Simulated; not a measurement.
**TaAl3: density, localisation and related maps**

```
CELL_PARAMETERS angstrom
0.00150 0.00027 9.49308
2.78946 -4.83064 0.00032
8.52655 4.92196 0.00156
ATOMIC_POSITIONS crystal
Al 0.75590 0.99999 0.33483
Al 0.75590 0.49999 0.83483
Al 0.24435 0.99994 0.33477
Al 0.24435 0.49994 0.83477
Al 0.74718 0.75143 0.07956
Al 0.74718 0.25143 0.57956
Al 0.25300 0.75140 0.07959
Al 0.25300 0.25140 0.57959
Al 0.74716 0.24837 0.07959
Al 0.74716 0.74837 0.57959
Al 0.25302 0.24834 0.07960
Al 0.25302 0.74834 0.57960
Al 0.00003 0.75220 0.41916
Al 0.00003 0.25220 0.91916
Al 0.50004 0.75347 0.42135
Al 0.50004 0.25347 0.92135
Al 0.00004 0.24768 0.41915
Al 0.00004 0.74768 0.91915
Al 0.50000 0.24624 0.42139
Al 0.50000 0.74624 0.92139
Al 0.50013 0.99979 0.17471
Al 0.50013 0.49979 0.67471
Al 0.00008 0.49990 0.16029
Al 0.00008 0.99990 0.66029
Ta 0.76019 0.50002 0.32891
Ta 0.76019 0.00002 0.82891
Ta 0.23981 0.49995 0.32894
Ta 0.23981 0.99995 0.82894
Ta 0.00008 0.99983 0.16911
Ta 0.00008 0.49983 0.66911
Ta 0.50005 0.49978 0.17553
Ta 0.50005 0.99978 0.67553
```

Space group Amm2 (the run itself found P1); a generated structure, not necessarily the stable one.

All numbers below come from an electronic-structure code, DFT PBE, scalar-relativistic, plane waves, PAW.

The density is the valence pseudo-density of a PAW calculation; it isn't the true density close to the nuclei.

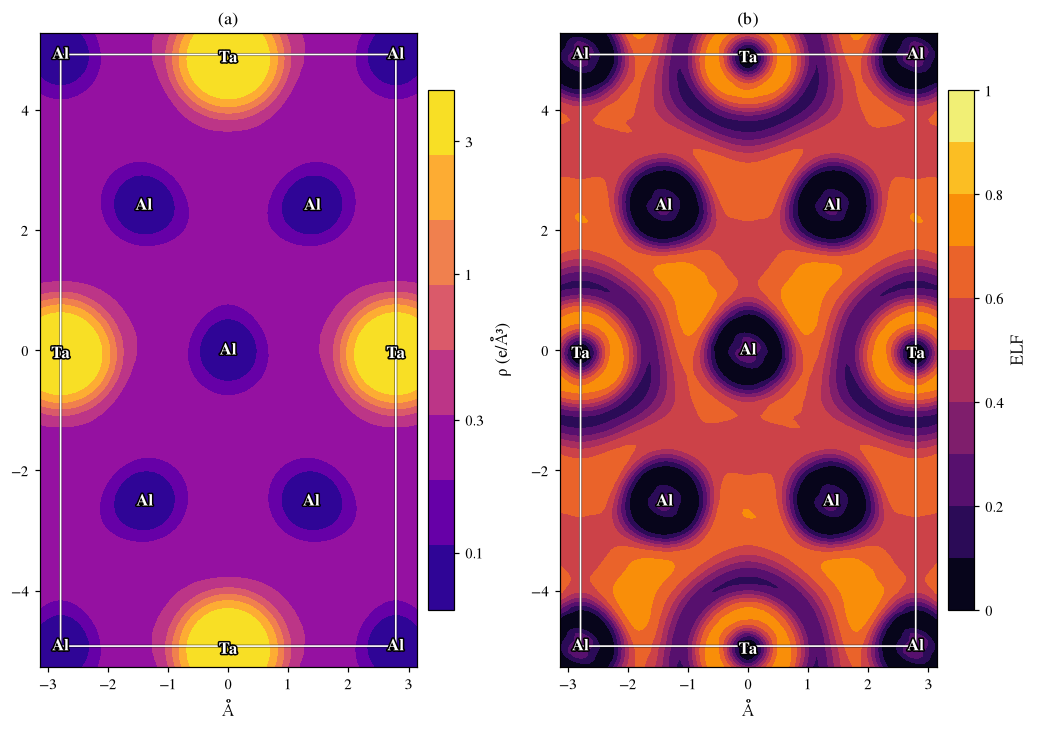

Figure 1. (a) valence pseudo-density; (b) ELF on the (100) plane of the conventional cell.

Q: Describe what can be read from this map.

A: The plane passes through Al and Ta nuclei.
Al–Al (2.77 Å): the density is about 0.23 e/Å³ at the midpoint; the ELF peaks at about 0.70 between the atoms.
Ta–Al (2.79 Å): ρ at the midpoint is about 0.28 e/Å³; the ELF is about 0.40 at the midpoint.
Al–Al (2.79 Å): ρ at the midpoint is about 0.23 e/Å³; the ELF peaks at about 0.70 between the atoms.
Al–Al (2.81 Å): ρ at the midpoint is about 0.22 e/Å³; the ELF peaks at about 0.65 between the atoms.
Ta–Al (2.83 Å): ρ is about 0.26 e/Å³ halfway; the ELF is about 0.35 at the midpoint.
Between the atoms the lowest density in this plane is 0.18 e/Å³.
The features right at Ta lie inside the PAW spheres, where the map follows smoothed inner orbitals and isn't to be read closely.

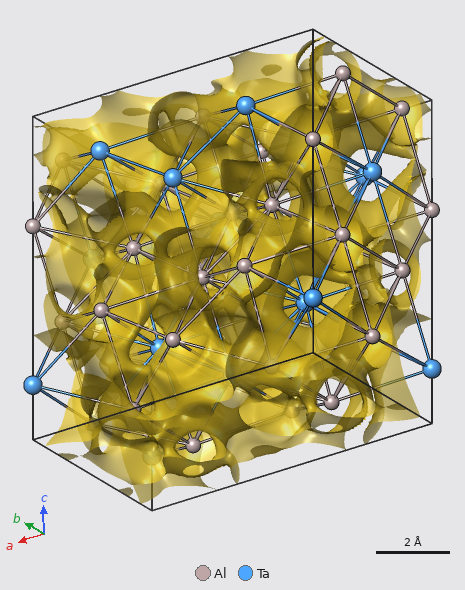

Figure 2. Isosurface of the ELF at 0.55 (yellow), seen at an oblique angle. Core shells and regions of very low density are left out. Sticks mark near contacts.

Q: What do the ELF domains correspond to?

A: The surface consists of one network that runs through the whole crystal, counted in one cell of 32 atoms. Any copies at cell faces, edges or corners count once. Along the contacts the grid gives the following. Al–Al (2.75 Å): the ELF peaks at about 0.70 between the atoms.

Q: Does the calculation make it a metal, or give it a gap?

A: It is gapless in this calculation (a metal or semimetal).

Timing: the PBE single point behind this (16 atoms in its input) took 57 s on 4 threads of Arm Neoverse V1, with a peak memory of 1.2 GiB. Launch command: `dft run input.yaml --threads 4 --pin off --max-ram 9216MiB --backend cpu --events-out ev --progress --plain --runs-dir out`. The host was shared with other jobs. The program was a development build.
